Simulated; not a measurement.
## Two runs on PbO$_{2}$

System: PbO$_{2}$ (6 atoms in the cell).
Method of run A: DFT, r2SCAN, plane waves, PAW, no spin polarisation.

The structure was built on a prototype by a generator. The geometry comes from this level: r2SCAN (a point of a series of strains). Text and figures count atoms from 1; the logs count them from 0 in places.

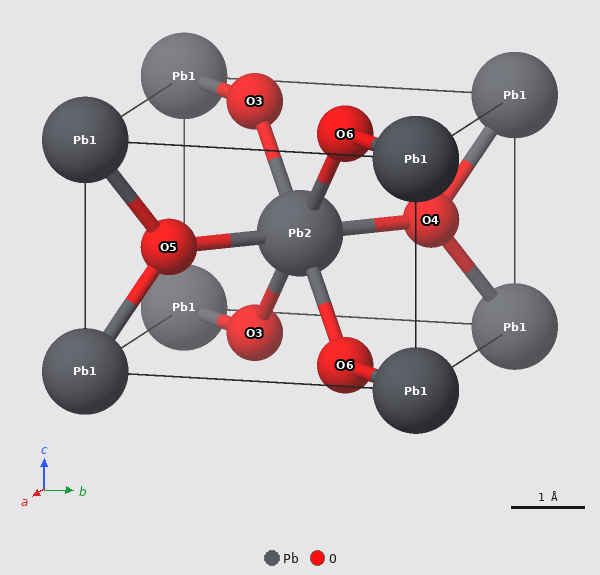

The structure (ball-and-stick view of the cell of the calculation, seen slightly off an axis; atoms are numbered from 1 in the order of the input). An atom can appear more than once, as a periodic image. Near neighbours in the periodic cell (some may lie outside the picture): Pb has 6 O at 2.06 to 2.10 Å; O has 3 Pb at 2.06 to 2.10 Å.

### The input, run A
```yaml
crystal:
  lattice:
    - [4.7844922378, 0.0, 0.0]
    - [0.0, 4.7844922378, 0.0]
    - [0.0, 0.0, 3.271317411]
  atoms:
    - { symbol: Pb, position: [0.0, 0.0, 0.0] }
    - { symbol: Pb, position: [0.5, 0.5, 0.5] }
    - { symbol: O, position: [0.3050476694, 0.3050476694, 0.0] }
    - { symbol: O, position: [0.1949523306, 0.8050476694, 0.5] }
    - { symbol: O, position: [0.8050476694, 0.1949523306, 0.5] }
    - { symbol: O, position: [0.6949523306, 0.6949523306, 0.0] }
kpoints:
  mp_grid: { grid: [6, 6, 8] }
  band_path:
    path:
      - [0.0, 0.0, 0.0]
      - [0.0, 0.5, 0.0]
      - [0.5, 0.5, 0.0]
      - [0.0, 0.0, 0.5]
      - [0.0, 0.5, 0.5]
      - [0.5, 0.5, 0.5]
      - [-0.028646, -0.028646, -0.003581]
    npoints: 1
hamiltonian:
  xc: r2scan
scf:
  occupations: { method: fermi_dirac, width: 0.02 }
  n_extra_bands: 5
output:
  forces: true
  stress: true
  eigenvalues: true
```

Command:
```bash
dft run input.yaml --threads 2 --pin off --max-ram 29491MiB --backend cpu --events-out ev --progress --plain --runs-dir out
```

Hardware: 2 threads of AMD EPYC (Zen 3), 1656 GiB of memory available, shared host.

### Output, shortened to warnings, some set-up lines, iterations and results (run A)
```
Basis set: ecut = 500 eV, 1899 PW (Γ), exchange–correlation on 144×144×96 points (64 copies of the dense FFT grid, shifted against one another)
Symmetry: 16 space group operations
k-points: 50 of 288
Initial density: superposition of atomic densities (neutral atoms: chi_scale 0, normalization atom), corrected by the library's trained network
[...]
SCF iter   1: F=—  HF=-26110.667634 eV  |F-HF|=—  |Δ(HF+E_count)|=         —  Δρ=1.14e-2  dr2=5.22e-2  dr2_τ=2.70e-1  ethr=1.77e-3  ⟨swp⟩=8.4  Hψ=8220  notcnv=0
SCF iter   2: F=—  HF=-26110.769410 eV  |F-HF|=—  |Δ(HF+E_count)|=   1.02e-1  Δρ=6.72e-3  dr2=1.85e-2  dr2_τ=6.66e-4  ethr=1.00e-4  ⟨swp⟩=3.3  Hψ=3669  notcnv=0  defer=49
SCF iter   3: F=—  HF=-26110.767130 eV  |F-HF|=—  |Δ(HF+E_count)|=   2.28e-3  Δρ=1.54e-3  dr2=1.21e-3  dr2_τ=1.66e-4  ethr=3.56e-5  ⟨swp⟩=3.0  Hψ=3197  notcnv=0  defer=49
SCF iter   4: F=—  HF=-26110.767051 eV  |F-HF|=—  |Δ(HF+E_count)|=   7.87e-5  Δρ=4.42e-4  dr2=1.20e-4  dr2_τ=3.51e-5  ethr=2.33e-6  ⟨swp⟩=2.7  Hψ=3117  notcnv=0  defer=49
SCF iter   5: F=—  HF=-26110.767058 eV  |F-HF|=—  |Δ(HF+E_count)|=   7.24e-6  Δρ=1.57e-4  dr2=2.06e-5  dr2_τ=4.67e-7  ethr=2.30e-7  ⟨swp⟩=2.5  Hψ=2509  notcnv=0  defer=49
SCF iter   6: F=—  HF=-26110.767062 eV  |F-HF|=—  |Δ(HF+E_count)|=   3.50e-6  Δρ=7.06e-5  dr2=3.87e-6  dr2_τ=1.12e-7  ethr=3.97e-8  ⟨swp⟩=2.6  Hψ=2633  notcnv=0  defer=49
SCF iter   7: F=-26110.767061 eV  HF=-26110.767061 eV  |F-HF|=5.79e-8  |Δ(HF+E_count)|=   7.12e-7  Δρ=1.16e-5  dr2=9.51e-8  dr2_τ=1.01e-8  ethr=1.92e-10  ⟨swp⟩=12.0  Hψ=10530 …
SCF 1 converged in 7 iterations: F = -26110.767061 eV  dr2 = 9.51e-8
NSCF: frozen V_eff on 7 k-points
SCF converged after 7 iterations
Free energy (F): -26110.767061 eV
Harris-Foulkes:  -26110.767061 eV  (|F-HF|=5.79e-8)
Internal energy: -26110.767032 eV  (E = F + TS)
E sigma→0 (E₀):  -26110.767047 eV
Entropy (-TS):   -0.000029 eV (-0.005 meV/atom)
Fermi energy:    9.606764 eV
--- Per-component energies (eV) ---
  E_band       = -30.219982
  E_kinetic    = 1302.567293
  E_local      = -3203.743484  (includes V_loc(G=0)·N_el)
  E_nonlocal   = 909.392534
  E_hartree    = 1252.479436
  E_xc         = -700.328706
  E_vxc        = -699.491473  (∫ρ·V_xc dr)
  E_paw        = -21543.843286  (= ΣΔE_a)
  E_vpaw       = -890.380524  (= ΣTr[D̂ρ^β])
  E_aug_tail   = 0.004151  (compensation charges beyond the density's cutoff)
  E_vtau       = 46.458966  (kinetic-family band-sum trace: ∫τ·v_τ [+ j·A + Jᵃ·Aᵃ] dr)
  E_ewald      = -4129.098212
  E_core_change = 1.803241  (= ΣΔE_core)
  E_smearing   = -0.000029  (= −TS)
  E_closure    = 0.000000  (closes the sum)
  Σ components = -26110.767061   (vs F -26110.767061, Δ=0.00e0)
--- Forces (eV/Å), atoms counted from 1 ---
  atom   1  Pb     0.00000000    -0.00000000     0.00000000
  atom   2  Pb     0.00000000     0.00000000     0.00000000
  atom   3  O     -0.00039568    -0.00039568     0.00000000
  atom   4  O      0.00039568    -0.00039568     0.00000000
  atom   5  O     -0.00039568     0.00039568     0.00000000
  atom   6  O      0.00039568     0.00039568     0.00000000
  max |Σ_I F_I| component: 1.73e-18 eV/Å
--- Stress (GPa, compression-positive) ---
       22.669035       0.000000       0.000000
        0.000000      22.669035       0.000000
        0.000000       0.000000      28.851970
  P = ⅓ Tr σ = 24.7300 GPa (247.300 kbar)
```

The input of run B differs as follows (lines with − go, lines with + come):
```diff
-  xc: r2scan
+  xc: pbe
```

How does run B compare with run A?

The total energies belong to different methods, so their difference says nothing on which is more stable or more accurate. The gap of 0.19 eV on the mesh closes. The pressure goes from 24.73 to 31.62 GPa. The functional changes from r2SCAN to PBE. The SCF takes 6 iterations against 7. The default cutoff goes from 500 to 420 eV with the change. The plane waves at Γ go from 1899 to 1475. On the same kind of shared host run B took about 0.4 times as long.

### Output, shortened to warnings, some set-up lines, iterations and results (run B)
```
Basis set: ecut = 420 eV, 1475 PW (Γ), exchange–correlation on 64×64×48 points (8 copies of the dense FFT grid, shifted against one another)
Symmetry: 16 space group operations
k-points: 50 of 288
Initial density: superposition of atomic densities (neutral atoms: chi_scale 0, normalization atom), corrected by the library's trained network
[...]
SCF iter   1: F=—  HF=-26076.316704 eV  |F-HF|=—  |Δ(HF+E_count)|=         —  Δρ=2.42e-3  dr2=2.48e-3  ethr=1.77e-3  ⟨swp⟩=8.4  Hψ=8238  notcnv=0
SCF iter   2: F=—  HF=-26076.315675 eV  |F-HF|=—  |Δ(HF+E_count)|=   1.03e-3  Δρ=1.22e-3  dr2=4.92e-4  ethr=4.76e-6  ⟨swp⟩=3.2  Hψ=3805  notcnv=0  defer=49
SCF iter   3: F=—  HF=-26076.315920 eV  |F-HF|=—  |Δ(HF+E_count)|=   2.45e-4  Δρ=5.00e-4  dr2=1.37e-4  ethr=9.45e-7  ⟨swp⟩=2.4  Hψ=2412  notcnv=0  defer=49
SCF iter   4: F=—  HF=-26076.315987 eV  |F-HF|=—  |Δ(HF+E_count)|=   6.64e-5  Δρ=8.71e-5  dr2=4.53e-6  ethr=2.63e-7  ⟨swp⟩=2.5  Hψ=2868  notcnv=0  defer=49
SCF iter   5: F=—  HF=-26076.315972 eV  |F-HF|=—  |Δ(HF+E_count)|=   1.44e-5  Δρ=1.79e-5  dr2=2.10e-7  ethr=8.72e-9  ⟨swp⟩=2.4  Hψ=2849  notcnv=0  defer=49
SCF iter   6: F=-26076.315973 eV  HF=-26076.315973 eV  |F-HF|=1.15e-9  |Δ(HF+E_count)|=   2.35e-7  Δρ=4.98e-6  dr2=1.56e-8  ethr=1.92e-10  ⟨swp⟩=11.1  Hψ=8410  notcnv=0
SCF 1 converged in 6 iterations: F = -26076.315973 eV  dr2 = 1.56e-8
NSCF: frozen V_eff on 7 k-points
SCF converged after 6 iterations
Free energy (F): -26076.315973 eV
Harris-Foulkes:  -26076.315973 eV  (|F-HF|=1.15e-9)
Internal energy: -26076.315611 eV  (E = F + TS)
E sigma→0 (E₀):  -26076.315792 eV
Entropy (-TS):   -0.000362 eV (-0.060 meV/atom)
Fermi energy:    9.900362 eV
--- Per-component energies (eV) ---
  E_band       = 8.024846
  E_kinetic    = 1300.877745
  E_local      = -3197.079889  (includes V_loc(G=0)·N_el)
  E_nonlocal   = 908.269839
  E_hartree    = 1245.947342
  E_xc         = -729.995376
  E_vxc        = -635.046870  (∫ρ·V_xc dr)
  E_paw        = -21475.247075  (= ΣΔE_a)
  E_vpaw       = -860.900588  (= ΣTr[D̂ρ^β])
  E_aug_tail   = 0.010014  (compensation charges beyond the density's cutoff)
  E_ewald      = -4129.098212
  E_smearing   = -0.000362  (= −TS)
  E_closure    = 0.000000  (closes the sum)
  Σ components = -26076.315973   (vs F -26076.315973, Δ=0.00e0)
--- Forces (eV/Å), atoms counted from 1 ---
  atom   1  Pb     0.00000000    -0.00000000     0.00000000
  atom   2  Pb     0.00000000     0.00000000     0.00000000
  atom   3  O     -0.01407673    -0.01407673     0.00000000
  atom   4  O      0.01407673    -0.01407673     0.00000000
  atom   5  O     -0.01407673     0.01407673     0.00000000
  atom   6  O      0.01407673     0.01407673     0.00000000
  max |Σ_I F_I| component: 1.73e-18 eV/Å
--- Stress (GPa, compression-positive) ---
       29.116753       0.000000       0.000000
        0.000000      29.116753       0.000000
        0.000000       0.000000      36.620772
  P = ⅓ Tr σ = 31.6181 GPa (316.181 kbar)
```

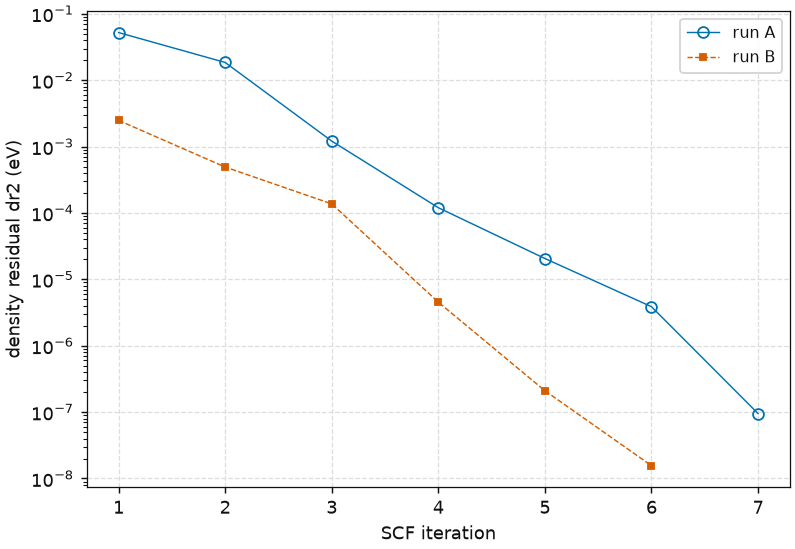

Convergence of the two runs: density residual dr2 against the SCF iteration. Run A takes 7 iterations in all, and run B takes 6.

### The two runs side by side

```csv
quantity,run A,run B
outcome,converged,converged
free energy per atom (eV),−4351.7945,−4346.0527
gap on the mesh (eV),0.19,0.00
pressure (GPa),24.73,31.62
largest force (eV/Å),0.001,0.020
SCF iterations,7,6
irreducible k-points,50,50
plane waves at Γ,1899,1475
wall time (shared host),6.9 s,2.8 s
```

For both runs: Spin–orbit coupling is left out, which matters for Pb. For run A: The cell is under a pressure of 25 GPa at this level, so it is not at its volume of zero pressure. For run B: The cell is under a pressure of 32 GPa at this level, so it is not at its volume of zero pressure.
